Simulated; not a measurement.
Cr (Pm-3m, No. 221): the end point of a relaxation with DFT, RPBE, plane waves (420 eV) with PAW, scalar-relativistic; the starting structure was generated, so it need not be a known form of this composition.

```
CELL_PARAMETERS angstrom
2.46106 0.00000 0.00000
0.00000 2.46106 0.00000
0.00000 0.00000 2.46106
ATOMIC_POSITIONS crystal
Cr 0.00000 0.00000 0.00000
```

What will a dark-field STEM-like image along [221] show? Simulation: incoherent imaging, intensity Z^1.7 per atom, probe width 0.71 Å, thin sample. The speckle of an amorphous layer was added.

Answer. The columns repeat on a centred rectangular net of 1.16 × 3.48 Å (plane group c2mm). All columns are alike (Cr). The shortest distance between visible columns is 1.16 Å in projection. Along the beam the structure repeats every 7.38 Å (by the cell; the image doesn't show it).

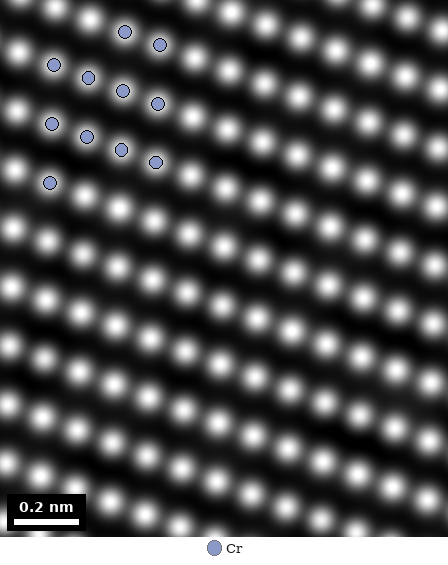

The simulated image, with the columns of the model marked in one corner.

The RPBE relaxation behind this (2 atoms in its input) needed 12 s (wall time) on 2 threads (processor not recorded). The program was a development build.
